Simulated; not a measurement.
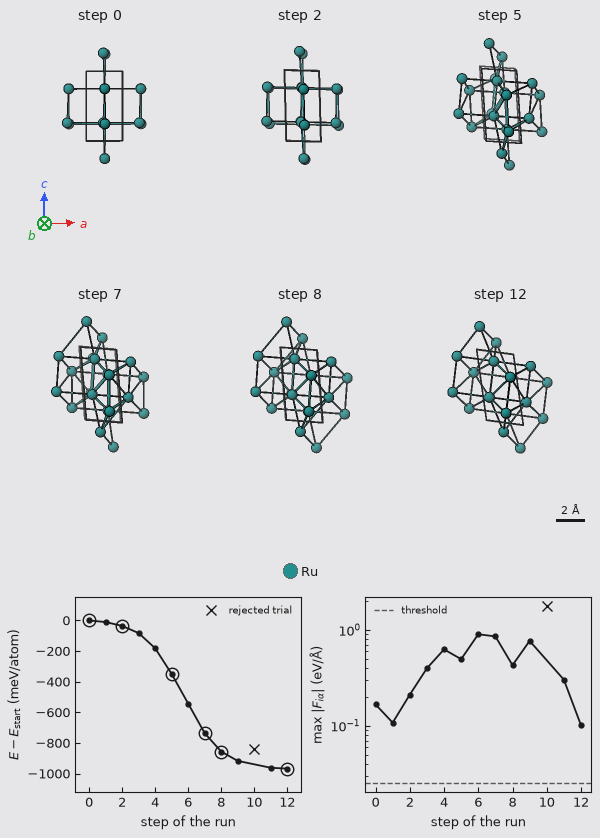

Frames of a relaxation of a crystal of Ru (a generated structure, set up in P1) (coarse preliminary run), marked on the history of the run. The picture is a ball-and-stick view of the cell of the calculation, seen along the b axis.

Method: DFT PBE, scalar-relativistic, plane waves, PAW. Settings: plane-wave cutoff 420 eV; k-point mesh 8 × 4 × 4; occupations gaussian; smearing width 0.2 eV; no spin polarisation; cell and atoms relaxed; force threshold 0.025 eV/Å; at most 60 steps.

> Describe the path.

The run was cut off at its time limit before it had confirmed the relaxation, so the last structure need not be the relaxed one. The largest move relative to the cell is that of a Ru atom, 1.06 Å along [3 0 −1]. Cell: a 2.606 → 2.685 Å (+3.0 %), b 5.097 → 4.210 Å (−17.4 %), c 5.047 → 5.159 Å (+2.2 %), α 89.6° → 90.3°, β 89.9° → 105.7°, γ 90.5° → 90.1°. Volume −16.3 %. Among the contacts that change: Ru–Ru 4.351 → 2.968 Å, Ru–Ru 4.326 → 3.028 Å, Ru–Ru 3.578 → 2.503 Å, Ru–Ru 3.648 → 2.682 Å. New bonds form, among them: Ru–Ru (3.55 → 2.93 Å), Ru–Ru (3.56 → 2.69 Å), Ru–Ru (3.57 → 2.68 Å), Ru–Ru (3.58 → 2.50 Å). Among the angles between lasting bonds that change: Ru–Ru–Ru 179.7° → 103.1°, Ru–Ru–Ru 173.8° → 103.1°, Ru–Ru–Ru 90.5° → 55.3°. The space group (tolerance 0.01 Å) goes from P1 (No. 1) to P-1 (No. 2). The energy falls by 967 meV per atom in 11 accepted moves (12 points after the start). Largest force component: 0.17 eV/Å at the start, 0.1 eV/Å at the end. Pressure: −10.59 GPa at the start and −0.87 GPa at the end. The line search rejected the trial step at point 10 of the run, counted from 0. From step 0 to 2: a Ru atom moves most (0.09 Å), volume −3.5 %, energy −35.5 meV per atom. From step 2 to 5: a Ru atom moves most (0.63 Å), volume −2.7 %, energy −313 meV per atom. From step 5 to 7: a Ru atom moves most (0.24 Å), volume −7.5 %, energy −387 meV per atom. From step 7 to 8: a Ru atom moves most (0.14 Å), volume −3.9 %, energy −120 meV per atom. From step 8 to 12: Ru atoms move most (0.17 Å), volume +0.3 %, energy −111 meV per atom.

```
step  E − E(0), meV/atom  largest force component, eV/Å  pressure, GPa  volume, Å³/atom      note
   0                0.00                         0.1669         -10.59           16.759          
   1              -10.33                         0.1077          11.70           15.109          
   2              -35.51                         0.2111          -4.60           16.175          
   3              -82.25                         0.3980          -5.44           16.056          
   4             -181.08                         0.6269          -8.25           15.936          
   5             -348.86                         0.4957         -12.85           15.737          
   6             -542.34                         0.9022          -8.53           15.052          
   7             -735.44                         0.8565          -5.92           14.563          
   8             -855.86                         0.4288           2.18           13.995          
   9             -916.53                         0.7688           2.05           13.939          
  10             -838.00                         1.7942           0.72           14.050  rejected
  11             -961.56                         0.3029           1.08           13.941          
  12             -967.18                         0.1013          -0.87           14.031
```

Run time: the PBE cell relaxation behind this (4 atoms in its input) was stopped at its time limit after 7.9 min of wall time on one thread of Intel Xeon at 2.5 GHz (Skylake/Cascade Lake), with a peak memory of 0.43 GiB. Command: `dft run input.yaml --threads 1 --pin off --max-ram 2560MiB --backend cpu --events-out ev --progress --plain --runs-dir out`. The host was shared with other jobs. The program was a development build.
